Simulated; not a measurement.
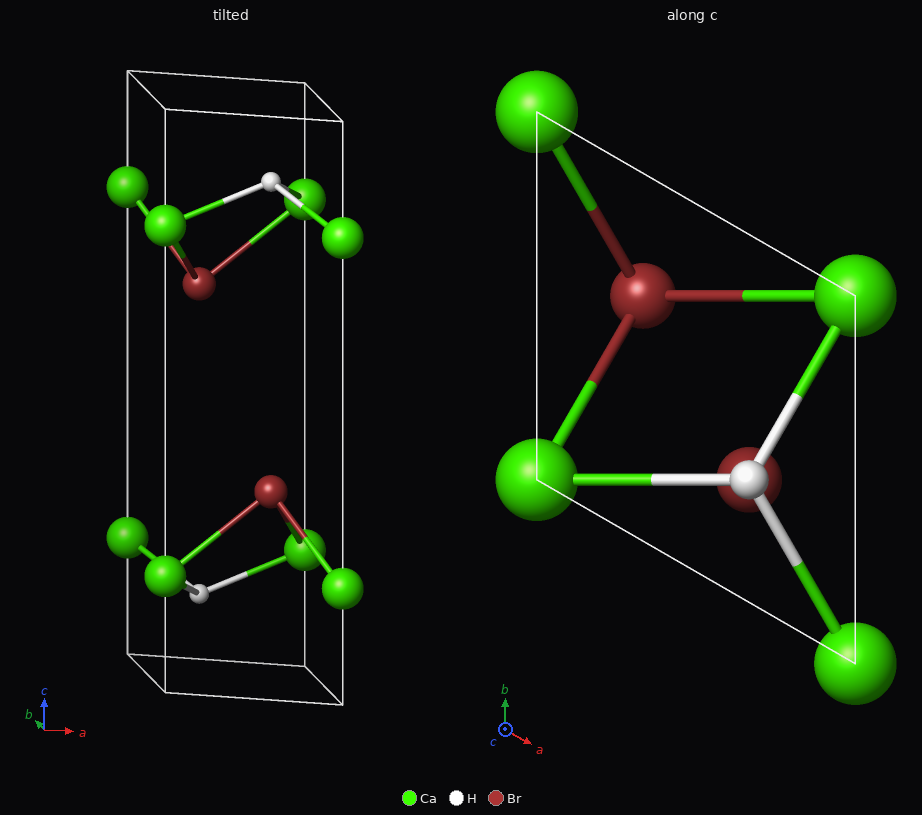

The structure above is drawn in ball-and-stick style and viewed slightly off an axis and along the c axis. The frame is the conventional unit cell; atoms at its boundary are shown with their periodic copies. Cell: a = 3.93 Å, b = 3.93 Å, c = 12.56 Å, α = 90.00°, β = 90.00°, γ = 120.00°.

Its origin is a structure type filled with these elements by a generator (whether the compound takes this form wasn't checked). Earlier steps of the study, as a rule a relaxation of our own, may have changed the cell and positions, so they can lie some per cent off the listed ones. An electronic-structure calculation with the program was run on it.

**In words:**

Its composition is CaHBr. The structure has P-3m1 (No. 164) symmetry and a primitive hexagonal lattice. Cell content 2 Ca, 2 H, 2 Br; Z = 2. The Ca atoms are each bonded to three H and three Br (about 2.4 Å to H, 2.8 Å to Br). About every H there are three Ca in a trigonal pyramidal arrangement at about 2.4 Å. The neighbours of Br are three Ca in a trigonal pyramidal arrangement at about 2.8 Å. The bonds build CaHBr layers parallel to (001).

Theory: DFT PBE, scalar-relativistic, plane waves, PAW. Numerical settings: 420 eV cutoff, Brillouin-zone sampling on a 6×6×2 mesh, Gaussian smearing of 0.02 eV, no spin polarisation.

**Is it conducting or gapped at this level?**

An insulator at this level, with a gap of 3.70 eV, indirect.

**How charged are the atoms, by the Bader scheme?**

Ca +1.49 e; H -0.76 e; Br -0.73 e.

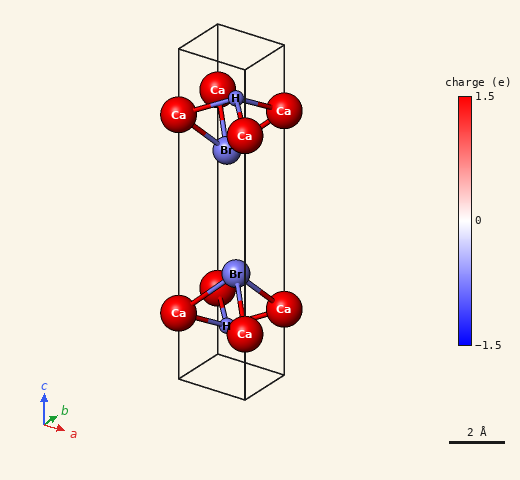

The atoms coloured by those charges. The run's cell of 6 atoms is drawn.

**Is this the optimised geometry for these settings?**

Yes. All forces vanish to within 0.01 eV/Å. The pressure is 0.0 GPa, close to zero.

The PBE single point behind this (6 atoms in its input) needed 28 s of wall time on one thread of AMD EPYC 9R45 (Zen 5), with a peak memory of 0.63 GiB. The command was `dft run input.yaml --threads 1 --pin off --max-ram 2560MiB --backend cpu --events-out ev --progress --plain --runs-dir out`. The host was shared, and the program was a development build.
